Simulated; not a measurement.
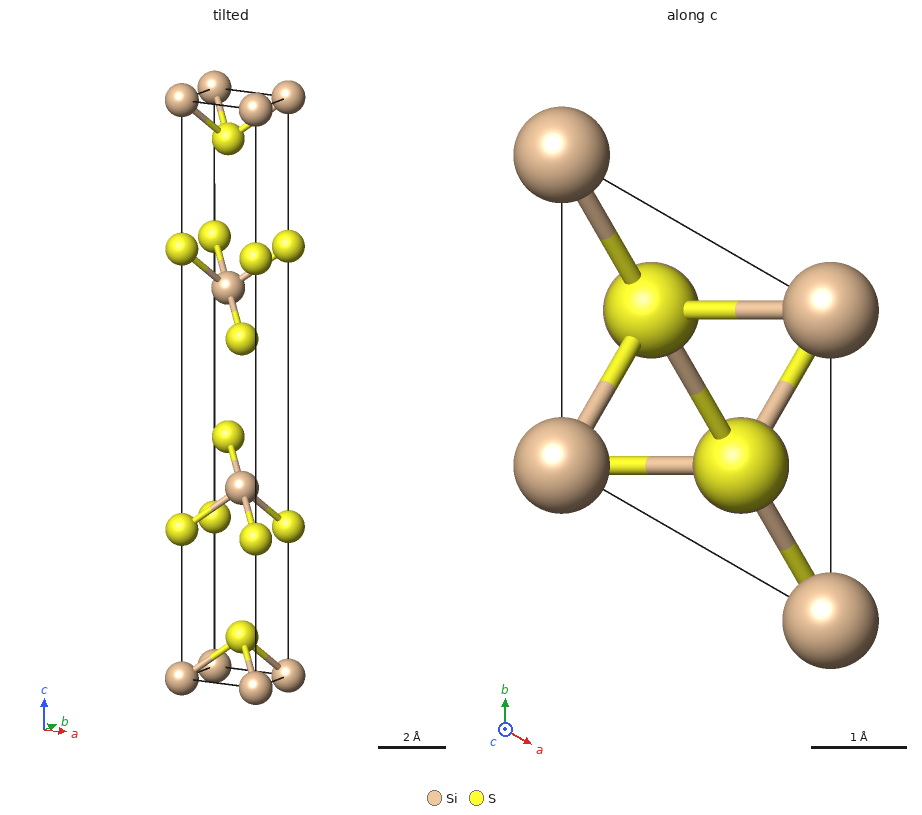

An orthographic ball-and-stick view of the structure, slightly off an axis and along the c axis. Atoms at the boundary of the conventional unit cell (the box) are drawn once for each face, edge or corner they touch. Cell: a = 3.27 Å, b = 3.27 Å, c = 17.44 Å, α = 90.00°, β = 90.00°, γ = 120.00°.

The model was built from a structure type filled with these elements by a generator (whether the compound takes this form wasn't checked). Earlier steps of the study may have refined or changed the cell and positions. A calculation with the program used it as input.

Q: Notes on the structure:

A: The material is SiS₂. It belongs to space group R-3m (No. 166) and has a rhombohedral (trigonal R) lattice. Type of structure: cadmium chloride (CdCl₂) type. Cell content 3 Si, 6 S; Z = 3. About every Si there are six S in an octahedral arrangement at about 2.3 Å. The S atoms are each bonded to three Si in a trigonal pyramidal arrangement at about 2.3 Å. The contacts within bonding distance build SiS2 layers parallel to (001).

Theory: DFT PBEsol, scalar-relativistic, plane waves, PAW. Numerical settings: a cutoff energy of 420 eV, k-points about 0.19 Å⁻¹ apart, Gaussian smearing of 0.02 eV, no spin polarisation.

Q: What is the band gap, if any?

A: A semiconductor at this level, with a gap of 1.02 eV, indirect.

Q: What does a Bader analysis give?

A: Si +2.36 e; S -1.18 e.

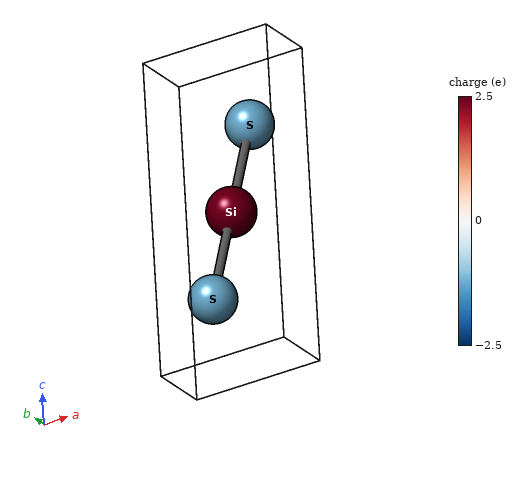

The atoms coloured by those charges. The run's cell of 3 atoms is drawn in a reduced setting, so axes and origin can differ from the first picture.

Q: Can this geometry be taken as optimised?

A: No. The largest force is 0.10 eV/Å, on S. The pressure is 0.1 GPa, close to zero. The stress isn't hydrostatic: its largest component is 0.5 GPa in size.

Cost: the PBEsol single point behind this (3 atoms in its input) needed 43 s of wall time on one thread of Arm Neoverse V1, with a peak memory of 0.51 GiB. The command was `dft run input.yaml --threads 1 --pin off --max-ram 3072MiB --backend cpu --events-out ev --progress --plain --runs-dir out`. The host was shared, so the time is rough. The program was a development build.
